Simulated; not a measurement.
System: zincblende CuI, space group F-43m (No. 216), 2 atoms in the primitive cell, relaxed with r2SCAN.

```xyz
2
Lattice="0.0000 3.0120 3.0120 3.0120 0.0000 3.0120 3.0120 3.0120 0.0000" Properties=species:S:1:pos:R:3 pbc="T T T"
Cu    0.0000    0.0000    0.0000
I     1.5060    1.5060    1.5060
```

PBE, built-in PAW set, no spin polarisation, no spin-orbit coupling, 8×8×8 k mesh, 420 eV cutoff, Fermi-Dirac smearing of 0.02 eV.

Predict the main features of the band structure and density of states. The path is Γ–X–U|K–Γ–L–W–X.

A semiconductor. The gap along this path is 1.17 eV and direct: both edges lie at Γ. Three bands meet at the valence-band top at Γ: it is triply degenerate (spin aside). The direct gaps are 4.23 eV at X, 2.90 eV at L and 1.17 eV at Γ. Within the window shown, the tallest peak of the filled states lies 1.9 eV under the valence-band top, at about 9.2 states per eV and cell.

Spin-orbit coupling is left out, which matters for I. LDA, GGA and most meta-GGA functionals understate gaps.

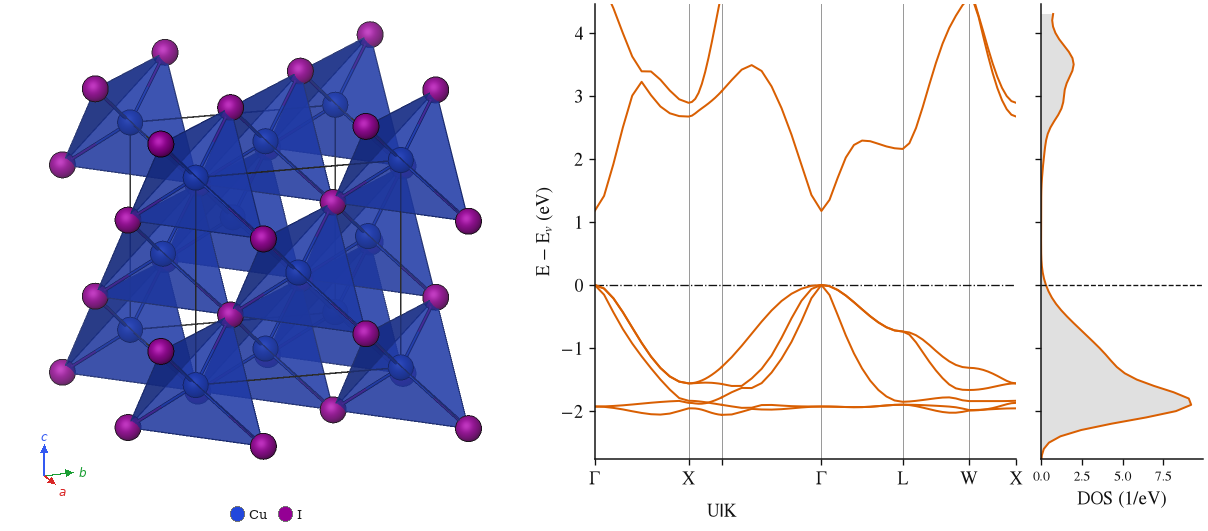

Band structure and density of states, beside the structure. Energies are counted from the top of the valence band. The DOS curve is built from the levels of the k mesh with Gaussians 0.55 eV wide, which also blur the band edges; ripples of that width can come from the mesh.

Timing: the PBE band structure behind this (2 atoms in its input) took 3.6 s of wall time on 2 threads of Arm Neoverse V1. Command: `dft run input.yaml --threads 2 --pin off --max-ram 2211MiB --backend cpu --events-out ev --progress --plain --runs-dir out`. The host was shared, and the program was a development build.
